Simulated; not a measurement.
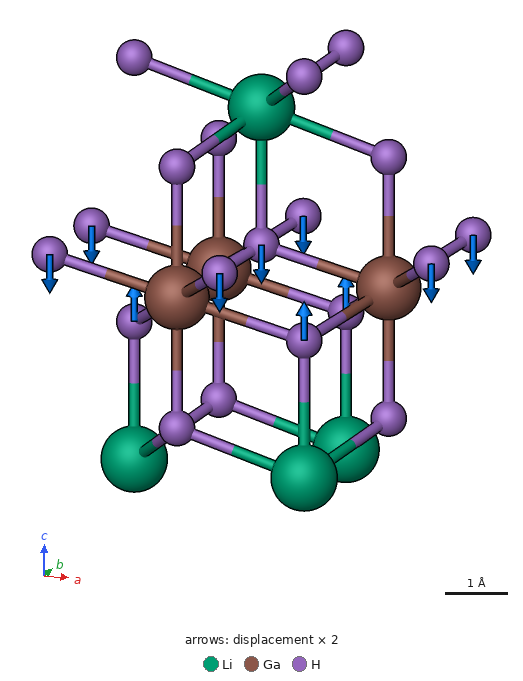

A relaxation of crystalline LiGaH4 (built on the BaSrI4-166 type type). The starting structure is drawn; blue arrows show the displacements (the part carried along by the change of the cell is left out), 2 times their true length.

A ball-and-stick model of the atoms within 4.2 Å of the atom that moves most (axes of the conventional cell (3 times the calculation's cell)), seen slightly off an axis. Lengths and directions refer to the drawn axes.

Method: DFT, PBEsol, plane waves, PAW. Set-up: plane-wave cutoff 420 eV; k-point mesh 6 × 6 × 6; occupations fermi dirac; smearing width 0.03 eV; no spin polarisation; cell and atoms relaxed; force threshold 0.01 eV/Å; at most 120 steps.

Q: Atoms of which element are displaced furthest, and by how much?

A: Hydrogen: up to 0.33 Å, against 0.00 Å for lithium.

Q: What happened in the run?

A: The largest moves relative to the cell, 0.33 Å, are those of H atoms. Li and Ga stay in place. The drawn cell changes as follows: a = b 3.661 → 3.519 Å (−3.9 %), c 17.519 → 13.290 Å (−24.1 %); the volume changes by −29.9 %. Near-neighbour distances that change, for instance: Ga–H 2.151 → 1.638 Å, H–Li 2.262 → 2.046 Å, Ga–H 2.214 → 2.039 Å, H–Li 2.249 → 2.112 Å. The space group stays R-3m (No. 166). After 12 accepted moves (15 points after the start) the energy has fallen by 239 meV per atom. The largest force component goes from 0.59 to 0.0012 eV/Å. Pressure: −11.73 GPa at the start and −0.01 GPa at the end. The line search rejected the trial step at point 9 of the run, counted from 0. The SCF was repeated twice at an unchanged geometry on a basis and grid sized afresh for the cell, which shifted the energy by 1.1 meV per atom at most.

The PBEsol relaxation behind this (6 atoms in its input) took 26 s on 2 threads of AMD EPYC 7R43 (Zen 3), with a peak memory of 0.43 GiB. Command: `dft run input.yaml --threads 2 --pin off --max-ram 2211MiB --backend cpu --events-out ev --progress --plain --runs-dir out`. The host was shared with other jobs. The program was a development build.
